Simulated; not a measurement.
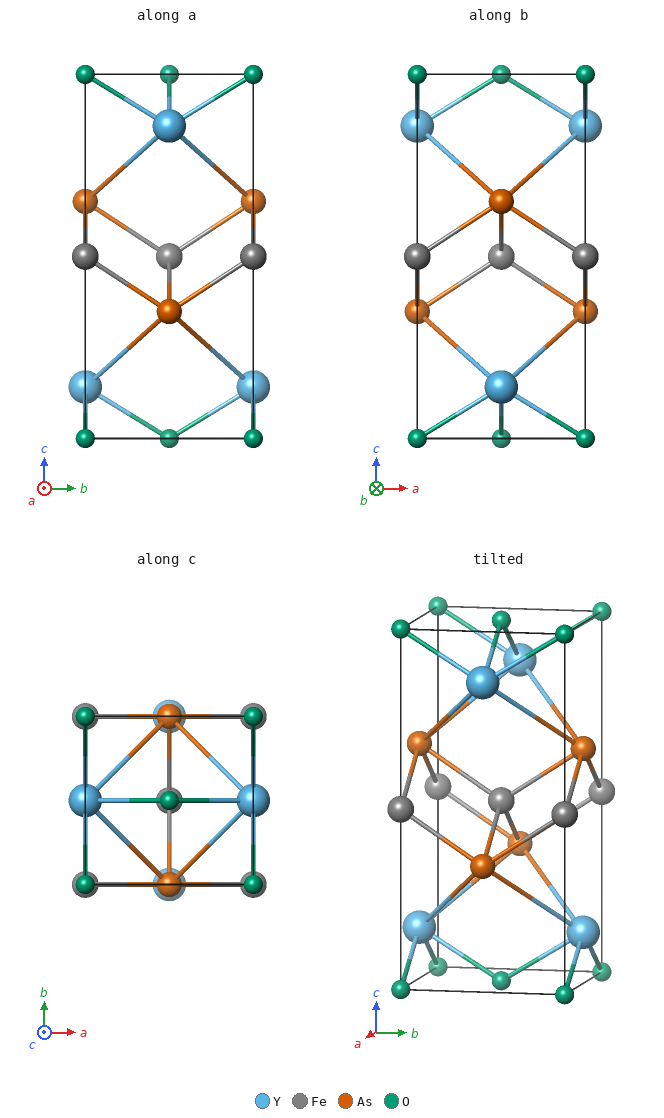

Ball-and-stick representation of a periodic structure, projected along the a axis, along the b axis, along the c axis and slightly off an axis. The conventional unit cell is outlined; an atom on or near a face, edge or corner is repeated at each equivalent position.

Lattice parameters: a = 3.9688 Å, b = 3.9688 Å, c = 8.5968 Å, α = 90.000°, β = 90.000°, γ = 90.000°.

From the views, write a CIF in P1 with every atom of the cell, with free fractional coordinates to two decimals.

```cif
data_structure
_symmetry_space_group_name_H-M 'P 1'
_symmetry_Int_Tables_number 1
_cell_length_a 3.9688
_cell_length_b 3.9688
_cell_length_c 8.5968
_cell_angle_alpha 90.000
_cell_angle_beta 90.000
_cell_angle_gamma 90.000
_cell_volume 135.41
loop_
_atom_site_label
_atom_site_type_symbol
_atom_site_fract_x
_atom_site_fract_y
_atom_site_fract_z
_atom_site_occupancy
Y1 Y 0.50 0.00 0.14 1
Y2 Y 0.00 0.50 0.86 1
Fe1 Fe 0.00 0.00 0.50 1
Fe2 Fe 0.50 0.50 0.50 1
As1 As 0.50 0.00 0.65 1
As2 As 0.00 0.50 0.35 1
O1 O 0.00 0.00 0.00 1
O2 O 0.50 0.50 0.00 1
```

Provenance: a generated cell, made by putting these elements into a known structure type (the compound may or may not exist in this form); not relaxed. The program was used for an electronic-structure calculation on it.

At this level of theory the cell isn't at rest (stretched, at -6 GPa), so its distances can differ from those at equilibrium, the more so the softer the solid.

The run behind this (8 atoms in its input) needed 6.1 min on 4 threads (processor not recorded). The program was a development build.
